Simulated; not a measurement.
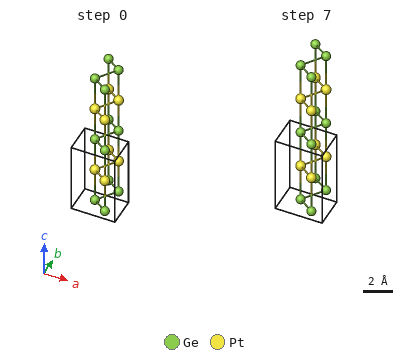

The structure of a crystal of GePt (a generated structure, set up in P6/mmm) (coarse preliminary run) before (left) and after (right) a relaxation, at one scale.

Style: ball-and-stick. Shown: the cell of the calculation, repeated 1 × 2 × 2 with one cell outlined, slightly off an axis.

These are results of DFT PBE, scalar-relativistic, plane waves, PAW, not measurements.

Input file:
```yaml
crystal:
  lattice:
    - [4.19142408, 0.0, 0.0]
    - [-2.09571204, 3.62987973, 0.0]
    - [0.0, 0.0, 4.5173326]
  atoms:
    - { symbol: Ge, position: [0.33333333, 0.66666667, 0.0] }
    - { symbol: Ge, position: [0.66666667, 0.33333333, 0.0] }
    - { symbol: Pt, position: [0.33333333, 0.66666667, 0.5] }
    - { symbol: Pt, position: [0.66666667, 0.33333333, 0.5] }
basis:
  ecutwfc: 420
kpoints:
  mp_grid: { grid: [6, 6, 4] }
hamiltonian:
  xc: pbe
scf:
  occupations: { method: gaussian, width: 0.1 }
  lower_state_search: "off"
output:
  forces: true
  stress: true
  eigenvalues: true
relax:
  adjacent_minimum: "off"
  f_tol: 0.04
  max_steps: 70
  cell: { stress_tol: 0.4 }
```

Launched with:
```bash
dft run input.yaml --threads 1 --pin off --max-ram 2560MiB --backend cpu --events-out ev --progress --plain --runs-dir out
```

**Summarise the run.**

The energy falls by 2.329 eV per cell of the calculation in 5 accepted moves (7 points after the start). All forces vanish by symmetry, so only the cell relaxes. Pressure: 48.09 GPa at the start and 0.03 GPa at the end. At 2 points the geometry stayed and the basis and grid were re-selected for the new cell (energy shift of 18.9 meV per cell of the calculation at most each time). No atom moves by more than 0.005 Å relative to the cell. The drawn cell changes as follows: a = b 4.191 → 4.502 Å (+7.4 %), c 4.517 → 4.987 Å (+10.4 %); the volume changes by +27.4 %. Some distances before and after: Ge1–Pt3 2.259 → 2.493 Å, Pt3–Pt4 2.420 → 2.599 Å, Ge1–Ge2 2.420 → 2.599 Å. The space group stays P6/mmm (No. 191). Cost: 16 s on 1 thread of Intel(R) Xeon(R) 6975P-C (Granite Rapids), with other jobs on the host, peak memory 0.44 GiB.
